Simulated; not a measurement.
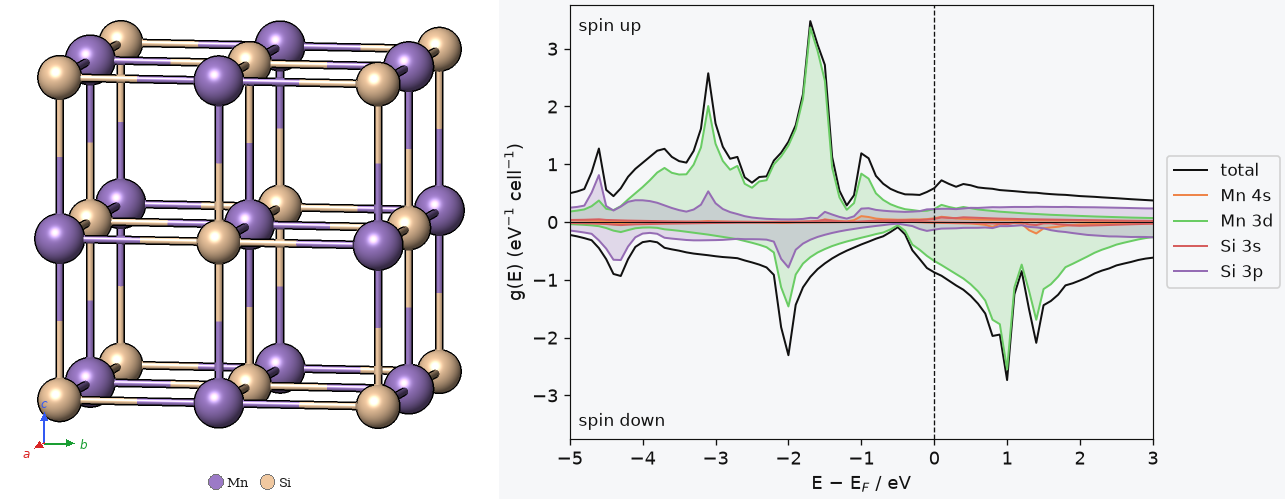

What does this figure show?

Density of states of MnSi, space group Fm-3m (No. 225), 2 atoms in the cell, beside the structure. DFT PBE, scalar-relativistic, plane waves, PAW, spin-polarised, 20×20×20 k mesh, 420 eV cutoff, Gaussian smearing of 0.1 eV. Energies are counted from the Fermi level. The partial curves are projected on Löwdin-orthogonalised atomic shells. Spin-down states are drawn negative.

It is a metal. The density of states at the Fermi level is about 1.4 per eV and cell (mean within 0.25 eV), or 0.72 per atom. By projected weight, the states within 0.3 eV of the Fermi level are Mn 3d (65 %) and Si 3p (25 %). At the Fermi level spin up gives about 0.59 and spin down about 0.85 states per eV, a polarisation (up − down)/(up + down) of about −0.2. The two spin channels differ: the cell has a net moment of 2.5 μB, with spin up in the majority.

The structure is an invented one, so it need not be a known or stable phase.

Run time: the run behind this (2 atoms in its input, 2 SCF iterations) took 20 s on one thread of Intel Xeon 6975P-C (Granite Rapids), with a peak memory of 0.49 GiB. The host was shared, and the program was a development build.
